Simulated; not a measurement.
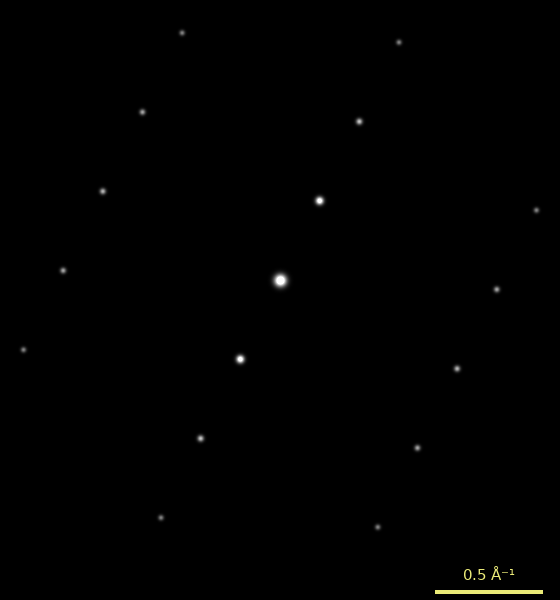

Kinematic zone-axis pattern, calculated for 200 keV electrons with B = 1 Å².

What net do the spots form, and what spacings does it show?

The spots form a rectangular net whose two shortest vectors correspond to d = 2.41 Å and 1.08 Å, 90.0° apart. Fainter spots between these are below the display threshold.

What is the point symmetry of the pattern, intensities included?

2mm.

Which crystal and zone produced it?

This cannot be fixed from one zone alone; the pattern is [210] of PrPb3, space group Pm-3m (No. 221), a = 4.83 Å. The net vectors are 0 0 2 and 2 -4 0. Structure: the input geometry of an electronic-structure calculation (not necessarily at equilibrium).

Run time: a run of the calculation behind this (4 atoms in its input, 2 SCF iterations) took 14 s of wall time on 4 threads (processor not recorded). The program was a development build.
